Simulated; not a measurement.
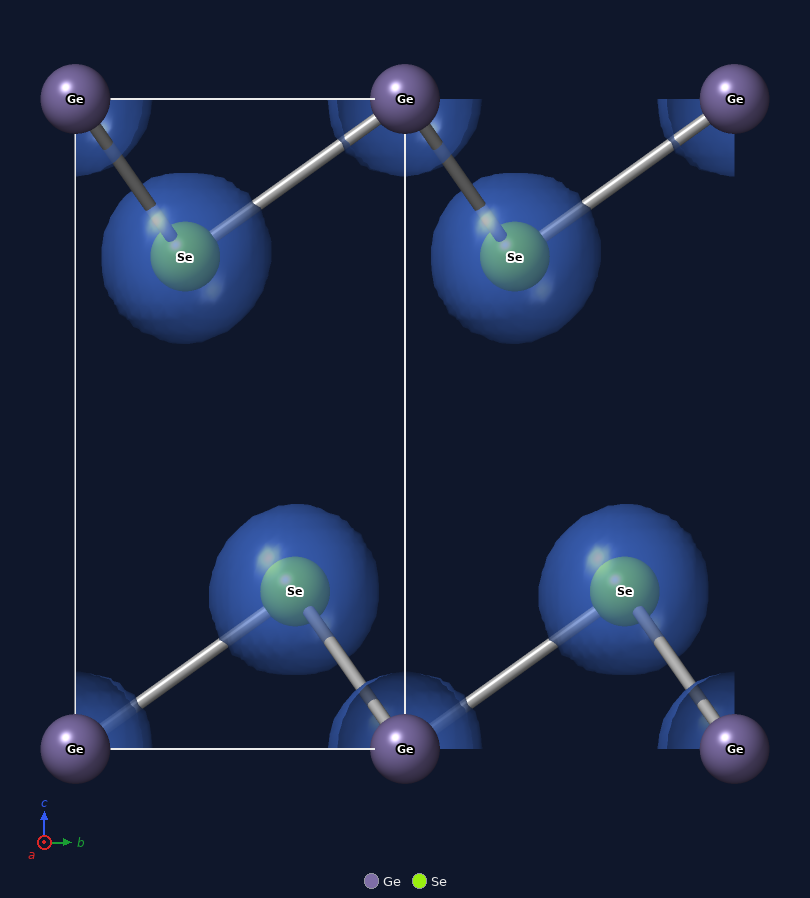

*GeSe2. Isosurface of the valence charge density (pseudo) at 1 e/Å³ (blue), seen along the a axis. Sticks mark near contacts.*

Space group P-3m1; started from the 1T (CdI2) bulk prototype, which need not be the ambient phase; not relaxed (largest force 0.3 eV/Å); computed pressure about 3 GPa in this cell.

Level of theory: DFT, PBE with spin-orbit coupling, plane waves, PAW.

Core electrons are frozen (PAW), and the valence fields are smoothed inside the atomic spheres.

How is the density connected at this value?

At this value the density breaks into separate islands; it holds about 70 % of the electrons treated as valence (semicore included). It bridges none of the near contacts. It is pinched off along the shortest Ge–Se (2.56 Å) contacts. On the grid the lowest density along these lines, outside the cores, is 0.44 e/Å³ (Ge–Se, 2.56 Å).

Timing: the run behind this (3 atoms in its input) took 71 s (wall time) on 2 threads of Arm Neoverse N1. Command: `dft run input.yaml --threads 2 --pin off --max-ram 2211MiB --backend cpu --events-out ev --progress --plain --runs-dir out`. The host was shared, and the program was a development build.
